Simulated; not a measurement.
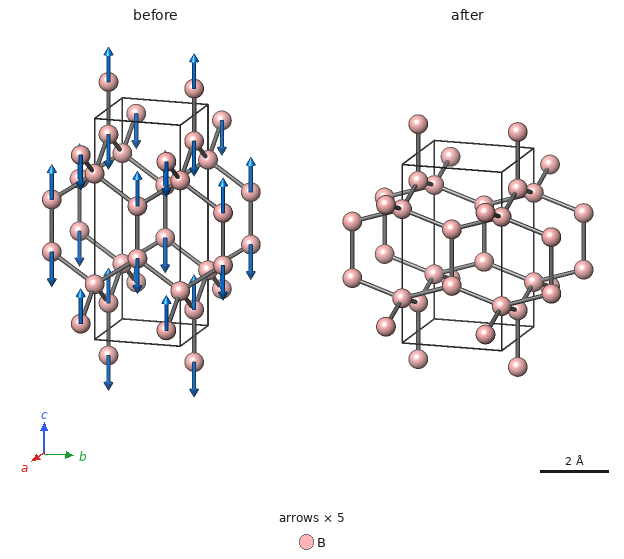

The structure of a crystal of B (a generated structure, set up in P4_2/mmc) (coarse preliminary run) before (left) and after (right) a relaxation, at one scale. The blue arrows give the displacements (the part carried along by the change of the cell is left out), 5 times their true length.

Style: ball-and-stick. Shown: the cell of the calculation, slightly off an axis.

Method: DFT PBE, scalar-relativistic, plane waves, PAW. Settings: plane-wave cutoff 420 eV; k-point mesh 6 × 6 × 4; occupations gaussian; smearing width 0.1 eV; no spin polarisation; cell and atoms relaxed; force threshold 0.04 eV/Å; at most 70 steps.

Question: Summarise the run.

Answer: The energy falls by 565 meV per atom in 10 accepted moves (12 points after the start). The largest force component goes from 0.55 to 0.00071 eV/Å. Pressure: 33.34 GPa at the start and −0.02 GPa at the end. At 2 points the geometry stayed and the basis and grid were re-selected for the new cell (energy shift of 12.2 meV per atom at most each time). The largest moves relative to the cell, 0.22 Å, are those of B atoms. Cell: a = b 2.686 → 3.122 Å (+16.2 %), c 6.797 → 5.485 Å (−19.3 %). Volume +9.0 %. Among the contacts that change: B–B 1.613 → 1.739 Å, B–B 1.613 → 1.639 Å. Bond angles that change, for instance: B–B–B 112.8° → 144.4°, B–B–B 123.6° → 107.8°, B–B–B 107.8° → 95.4°. The space group stays P4_2/mmc (No. 131).

Limits of the set-up: the k-point mesh may be coarse for a cell with partly filled bands.

Cost: the PBE cell relaxation behind this (6 atoms in its input) took 21 s of wall time on one thread of Arm Neoverse V1, with a peak memory of 0.31 GiB. Command: `dft run input.yaml --threads 1 --pin off --max-ram 2560MiB --backend cpu --events-out ev --progress --plain --runs-dir out`. The host was shared, so the time is rough. The program was a development build.
